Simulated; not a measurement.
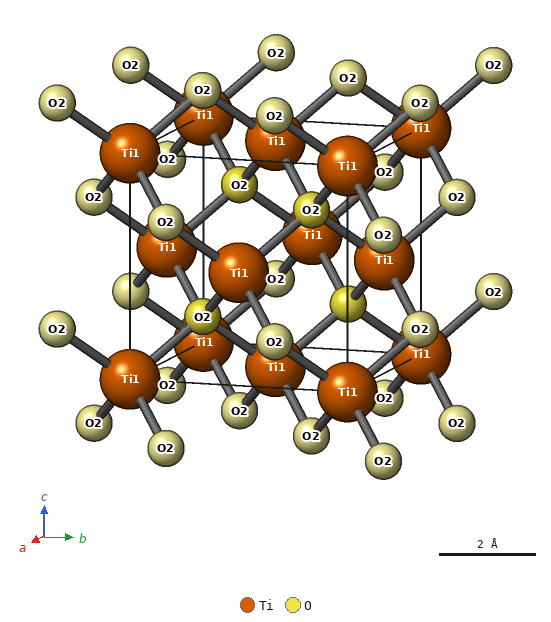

Figure 1. The structure as given in the input (ball-and-stick view of the cell 4 times as large as that of the calculation, set on its symmetry axes, seen slightly off an axis; neighbours outside the cell are drawn fainter; atoms are numbered from 1 in the order of the input). An atom can appear more than once, as a periodic image. Near neighbours in the periodic cell (some may lie outside the picture): Ti has 4 O at 2.08 Å; O has 4 Ti at 2.08 Å.

**What a change does: single-point calculation on TiO**

System: TiO (F-43m, 2 atoms in the cell).
Method of the first run: DFT, PBE, plane waves, PAW, Ueff = 8 eV on Ti d, spin-polarised.

The structure was built on a prototype by a generator; it need not be a known phase. Text and figures count atoms from 1; the logs count them from 0 in places.

Input file, the first run:
```yaml
crystal:
  lattice:
    - [0.0, 2.4035694042, 2.4035694042]
    - [2.4035694042, 0.0, 2.4035694042]
    - [2.4035694042, 2.4035694042, 0.0]
  atoms:
    - { symbol: Ti, position: [0.0, 0.0, 0.0], spin: 2.0 }
    - { symbol: O, position: [0.25, 0.25, 0.25] }
basis:
  ecutwfc: 420
  ecutrho_ratio: 4
kpoints:
  mp_grid: { grid: [10, 10, 10] }
hamiltonian:
  xc: pbe
  hubbard: { sites: [{ species: Ti, l: d, u_eff: 8.0 }], double_counting: fll }
scf:
  occupations: { method: gaussian, width: 0.05 }
output:
  forces: true
  stress: true
magnetization:
  spin_polarized: true
```

Command:
```bash
dft run input.yaml --threads 2 --pin off --max-ram 2662MiB --backend cpu --events-out ev --progress --plain --runs-dir out
```

Hardware: 2 threads of Arm Neoverse V1, 24 GiB of memory available, shared host.

Output, shortened to warnings, some set-up lines, iterations and results (the first run):
```
Basis set: ecut = 420 eV, 537 PW (Γ), exchange–correlation on 48×48×48 points (8 copies of the dense FFT grid, shifted against one another)
Symmetry: 24 space group operations
k-points: 47 of 1000 (time reversal used)
Initial density: superposition of atomic densities (chi_scale 0.1, normalization cell, long waves kept (reshape's long-wave potential 0.00 eV rms))
[...]
SCF iter   1: F=—  HF=-3062.140187 eV  |F-HF|=—  |Δ(HF+E_count)|=         —  Δρ=4.97e-2 (↑3.51e-2 ↓4.97e-2)  dr2=1.32e0  dr2_m=1.74e-1  M=1.970 μB ∫|m|=2.311 μB  β_m=0.30  …
SCF iter   2: F=—  HF=-3062.235726 eV  |F-HF|=—  |Δ(HF+E_count)|=   9.55e-2  Δρ=3.63e-2 (↑2.48e-2 ↓3.63e-2)  dr2=5.36e-1  dr2_m=1.30e-1  M=1.970 μB ∫|m|=2.290 μB  β_m=0.30  …
SCF iter   3: F=—  HF=-3062.391055 eV  |F-HF|=—  |Δ(HF+E_count)|=   1.55e-1  Δρ=2.60e-2 (↑2.60e-2 ↓2.06e-2)  dr2=8.32e-2  dr2_m=1.12e-1  M=1.970 μB ∫|m|=2.276 μB  β_m=0.30  …
SCF iter   4: F=—  HF=-3062.721435 eV  |F-HF|=—  |Δ(HF+E_count)|=   3.30e-1  Δρ=2.36e-2 (↑2.36e-2 ↓1.33e-2)  dr2=2.92e-2  dr2_m=7.76e-2  M=1.970 μB ∫|m|=2.272 μB  β_m=1.00  …
SCF iter   5: F=—  HF=-3063.187257 eV  |F-HF|=—  |Δ(HF+E_count)|=   4.66e-1  Δρ=1.49e-2 (↑1.49e-2 ↓2.40e-3)  dr2=3.21e-2  dr2_m=1.48e-2  M=1.998 μB ∫|m|=2.301 μB  β_m=1.00  …
[... 9 lines ...]
SCF iter  15: F=-3064.741440 eV  HF=-3064.741440 eV  |F-HF|=4.99e-10  |Δ(HF+E_count)|=   8.70e-8  Δρ=1.01e-6 (↑1.01e-6 ↓6.34e-7)  dr2=9.65e-11  dr2_m=1.67e-10  M=2.000 μB …
SCF 1 converged in 15 iterations: F = -3064.741440 eV  dr2 = 9.65e-11
SCF iter   1: F=—  HF=-3064.741440 eV  |F-HF|=—  |Δ(HF+E_count)|=         —  Δρ=1.02e-6 (↑1.02e-6 ↓6.33e-7)  dr2=9.73e-11  dr2_m=1.67e-10  M=2.000 μB ∫|m|=2.024 μB  …
SCF iter   2: F=—  HF=-3064.741440 eV  |F-HF|=—  |Δ(HF+E_count)|=   6.81e-7  Δρ=5.27e-5 (↑5.27e-5 ↓5.06e-5)  dr2=2.72e-6  dr2_m=3.31e-9  M=2.000 μB ∫|m|=2.024 μB  …
SCF iter   3: F=-3064.741440 eV  HF=-3064.741440 eV  |F-HF|=3.42e-10  |Δ(HF+E_count)|=   6.82e-7  Δρ=2.63e-6 (↑2.63e-6 ↓2.37e-6)  dr2=2.45e-9  dr2_m=1.21e-10  M=2.000 μB …
an SCF along what the orbitals of the run's state read of its open shells (or to have them read: on a GPU, or by another smearing), with 20 of the crystal's symmetry operations given up (144 k-points in place of 47), reached no lower state that the run goes on to. This is no proof of a minimum
SCF converged after 15 iterations
Magnetization: 2.0000 μB (10.0000 up, 8.0000 down)
Absolute magnetization: 2.0232 μB (∫|ρ↑−ρ↓|, with the PAW one-centre terms)
Spin contamination: 0.0042 ħ² per cell (⟨S²⟩ above its minimum at these occupations)
Per-site moments (μB) at R_I (Å): [(1.3744783085641474, 0.858640267565944), (0.005565143163928944, 0.858640267565944)]
Free energy (F): -3064.741440 eV
Harris-Foulkes:  -3064.741440 eV  (|F-HF|=4.99e-10)
Internal energy: -3064.741440 eV  (E = F + TS)
E sigma→0 (E₀):  -3064.741440 eV
Fermi energy:    9.886053 eV
--- Per-component energies (eV) ---
  E_band       = -181.039723
  E_kinetic    = 452.553830
  E_local      = -1321.319477  (includes V_loc(G=0)·N_el)
  E_nonlocal   = 62.403527
  E_hartree    = 529.462268
  E_xc         = -171.659203
  E_vxc        = -216.513689  (∫ρ·V_xc dr)
  E_hubbard    = 2.091014  (on-site DFT+U / exact-exchange correction)
  E_vhub       = -5.948117  (the Hubbard potential's part of the band-sum identity)
  E_paw        = -1209.275343  (= ΣΔE_a)
  E_vpaw       = -211.142699  (= ΣTr[D̂ρ^β])
  E_aug_tail   = 0.002595  (compensation charges beyond the density's cutoff)
  E_ewald      = -1409.000649
  E_smearing   = -0.000000  (= −TS)
  E_closure    = 0.000000  (closes the sum)
  Σ components = -3064.741440   (vs F -3064.741440, Δ=0.00e0)
--- Forces (eV/Å), atoms counted from 1 ---
  atom   1  Ti     0.00000000    -0.00000000    -0.00000000
  atom   2  O     -0.00000000     0.00000000    -0.00000000
  max |Σ_I F_I| component: 3.70e-17 eV/Å
--- Stress (GPa, compression-positive) ---
       21.640687       0.000000      -0.000000
       -0.000000      21.640687       0.000000
       -0.000000       0.000000      21.640687
  P = ⅓ Tr σ = 21.6407 GPa (216.407 kbar)
Occupation matrices written to [file]
```

For the second run the input was changed thus:
```diff
-  hubbard: { sites: [{ species: Ti, l: d, u_eff: 8.0 }], double_counting: fll }
+  hubbard: { sites: [{ species: Ti, l: d, u_eff: 3.0 }] }
+  algorithm: density_mixing
+  write_density: true
+  write_potential: true
+  elf: true
+  volumetric_format: npy
```

Predict how the results change.

The total energies belong to different models, so their difference says nothing on which is more stable or more accurate. The pressure goes from 21.64 to 4.13 GPa. On the same kind of shared host the second run took about 0.65 times as long.

Output, shortened to warnings, some set-up lines, iterations and results (the second run):
```
Basis set: ecut = 420 eV, 537 PW (Γ), exchange–correlation on 48×48×48 points (8 copies of the dense FFT grid, shifted against one another)
Symmetry: 24 space group operations
k-points: 47 of 1000 (time reversal used)
Initial density: superposition of atomic densities (chi_scale 0.1, normalization cell, long waves kept (reshape's long-wave potential 0.00 eV rms))
[...]
SCF iter   1: F=—  HF=-3066.378728 eV  |F-HF|=—  |Δ(HF+E_count)|=         —  Δρ=5.66e-2 (↑5.66e-2 ↓3.76e-2)  dr2=2.32e0  dr2_m=6.84e-2  M=1.998 μB ∫|m|=2.241 μB  β_m=1.00  …
SCF iter   2: F=—  HF=-3066.164413 eV  |F-HF|=—  |Δ(HF+E_count)|=   2.14e-1  Δρ=2.38e-2 (↑1.78e-2 ↓2.38e-2)  dr2=5.18e-1  dr2_m=1.00e-2  M=1.981 μB ∫|m|=2.183 μB  β_m=0.30  …
SCF iter   3: F=—  HF=-3066.131121 eV  |F-HF|=—  |Δ(HF+E_count)|=   3.33e-2  Δρ=1.52e-2 (↑1.11e-2 ↓1.52e-2)  dr2=7.96e-2  dr2_m=2.29e-2  M=1.970 μB ∫|m|=2.139 μB  β_m=0.30  …
SCF iter   4: F=—  HF=-3066.168875 eV  |F-HF|=—  |Δ(HF+E_count)|=   3.78e-2  Δρ=1.11e-2 (↑1.11e-2 ↓9.21e-3)  dr2=9.76e-3  dr2_m=2.14e-2  M=1.970 μB ∫|m|=2.118 μB  β_m=0.30  …
SCF iter   5: F=—  HF=-3066.199494 eV  |F-HF|=—  |Δ(HF+E_count)|=   3.06e-2  Δρ=7.47e-3 (↑7.47e-3 ↓6.34e-3)  dr2=3.81e-4  dr2_m=1.19e-2  M=1.970 μB ∫|m|=2.113 μB  β_m=0.30  …
[... 22 lines ...]
SCF iter  28: F=—  HF=-3066.345454 eV  |F-HF|=—  |Δ(HF+E_count)|=         —  Δρ=1.91e-5 (↑1.91e-5 ↓1.28e-5)  dr2=1.28e-7  dr2_m=4.36e-8  M=1.998 μB ∫|m|=2.114 μB  β_m=0.83  …
SCF iter  29: F=—  HF=-3066.345454 eV  |F-HF|=—  |Δ(HF+E_count)|=   1.12e-7  Δρ=3.19e-5 (↑3.19e-5 ↓7.69e-6)  dr2=4.43e-7  dr2_m=3.86e-8  M=1.998 μB ∫|m|=2.114 μB  β_m=0.62  …
SCF iter  30: F=-3066.345454 eV  HF=-3066.345454 eV  |F-HF|=6.35e-8  |Δ(HF+E_count)|=   7.55e-8  Δρ=1.14e-5 (↑1.14e-5 ↓1.14e-5)  dr2=9.49e-8  dr2_m=1.10e-8  M=1.998 μB …
SCF iter  31: F=-3066.345454 eV  HF=-3066.345454 eV  |F-HF|=2.38e-9  |Δ(HF+E_count)|=  1.82e-10  Δρ=5.52e-6 (↑5.52e-6 ↓4.56e-7)  dr2=6.12e-9  dr2_m=2.23e-9  M=1.998 μB …
SCF 1 converged in 31 iterations: F = -3066.345454 eV  dr2 = 6.12e-9
SCF converged after 31 iterations
Magnetization: 1.9980 μB (9.9990 up, 8.0010 down)
Absolute magnetization: 2.1142 μB (∫|ρ↑−ρ↓|, with the PAW one-centre terms)
Spin contamination: 0.0152 ħ² per cell (⟨S²⟩ above its minimum at these occupations)
Per-site moments (μB) at R_I (Å): [(1.2717131594885234, 0.858640267565944), (-0.046170903833826236, 0.858640267565944)]
Free energy (F): -3066.345454 eV
Harris-Foulkes:  -3066.345454 eV  (|F-HF|=2.38e-9)
Internal energy: -3066.344040 eV  (E = F + TS)
E sigma→0 (E₀):  -3066.344747 eV
Entropy (-TS):   -0.001414 eV (-0.707 meV/atom)
Fermi energy:    11.086652 eV
--- Per-component energies (eV) ---
  E_band       = -184.483058
  E_kinetic    = 449.389436
  E_local      = -1311.279637  (includes V_loc(G=0)·N_el)
  E_nonlocal   = 60.355891
  E_hartree    = 521.636403
  E_xc         = -171.090777
  E_vxc        = -215.852586  (∫ρ·V_xc dr)
  E_hubbard    = 1.622452  (on-site DFT+U / exact-exchange correction)
  E_vhub       = -0.766885  (the Hubbard potential's part of the band-sum identity)
  E_paw        = -1207.979713  (= ΣΔE_a)
  E_vpaw       = -209.607563  (= ΣTr[D̂ρ^β])
  E_aug_tail   = 0.002553  (compensation charges beyond the density's cutoff)
  E_ewald      = -1409.000649
  E_smearing   = -0.001414  (= −TS)
  E_closure    = -0.000000  (closes the sum)
  Σ components = -3066.345454   (vs F -3066.345454, Δ=0.00e0)
--- Forces (eV/Å), atoms counted from 1 ---
  atom   1  Ti     0.00000000    -0.00000000    -0.00000000
  atom   2  O     -0.00000000     0.00000000    -0.00000000
  max |Σ_I F_I| component: 6.48e-17 eV/Å
--- Stress (GPa, compression-positive) ---
        4.126707       0.000000      -0.000000
       -0.000000       4.126707      -0.000000
       -0.000000       0.000000       4.126707
  P = ⅓ Tr σ = 4.1267 GPa (41.267 kbar)
Occupation matrices written to [file]
```

The two runs side by side:

```csv
quantity,the first run,the second run
outcome,converged,converged
free energy per atom (eV),−1532.3707,−1533.1727
"energy per atom, smearing taken to zero (eV)",−1532.3707,−1533.1724
net moment of the cell (μB),2.00,2.00
absolute moment of the cell (μB),2.02,2.11
pressure (GPa),21.64,4.13
largest force (eV/Å),0.000,0.000
irreducible k-points,47,47
plane waves at Γ,537,537
wall time (shared host),13 s,8.2 s
```

For the first run: The cell is under a pressure of 22 GPa at this level, so it is not at its equilibrium volume. For the second run: Warnings: the state was not tested for a lower one.
